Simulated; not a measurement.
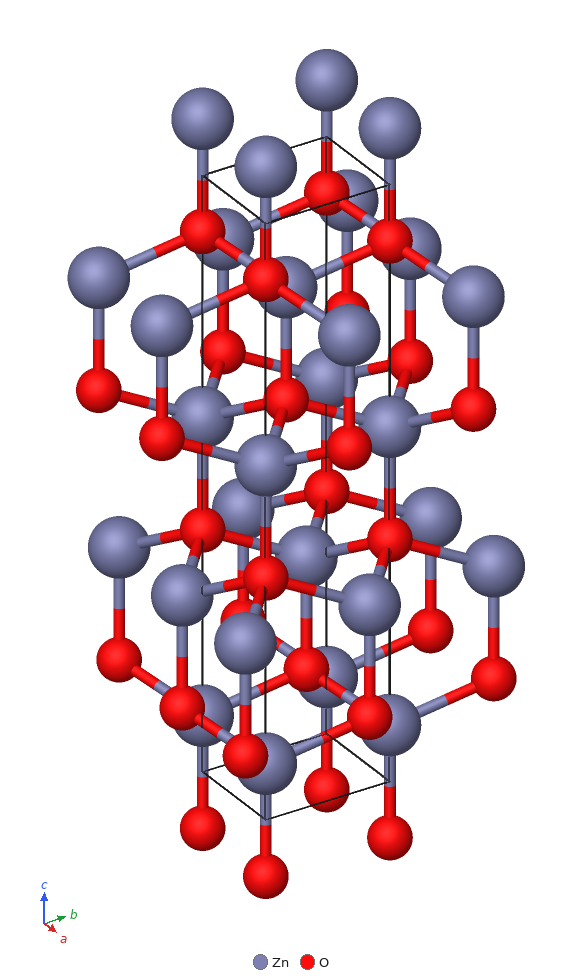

Drawn in the ball-and-stick manner and seen slightly off an axis. The simulation cell is drawn as a box. Bonded atoms from the next cells complete the picture.

```xyz
8
Lattice="3.2718 0.0000 0.0000 -1.6359 2.8335 0.0000 0.0000 0.0000 10.6300" Properties=species:S:1:pos:R:3 pbc="T T T"
Zn    1.6359    0.9445    8.9728
Zn    0.0000    1.8890    3.6578
Zn    0.0000    0.0000    6.3175
Zn   -1.6359    2.8335    1.0025
O     1.6359    0.9445    6.9724
O     0.0000    1.8890    1.6574
O     0.0000    0.0000    4.3123
O    -1.6359    2.8335    9.6273
```

Theory: DFT PBE, scalar-relativistic, plane waves, PAW. Numerical settings: plane-wave cutoff 420 eV, Brillouin-zone sampling on a 12×12×4 mesh, Gaussian smearing of 0.02 eV, no spin polarisation.

Give the Bader charge of each element.

Answer. Zn +1.21 e; O -1.21 e.

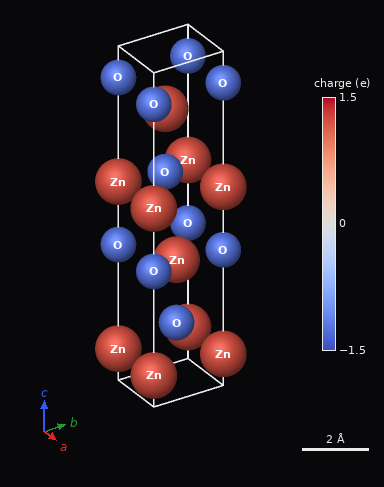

The atoms coloured by those charges.

Provenance: a structure type filled with these elements by a generator (whether the compound takes this form wasn't checked). Earlier steps of the study may have refined or changed the cell and positions. It was run through an electronic-structure code as a DFT input.

Cost: the PBE single point behind this (8 atoms in its input) took 4 min (wall time) on one thread of Arm Neoverse V1, with a peak memory of 0.68 GiB. Command: `dft run input.yaml --threads 1 --pin off --max-ram 2560MiB --backend cpu --events-out ev --progress --plain --runs-dir out`. The host was shared with other jobs. The program was a development build.
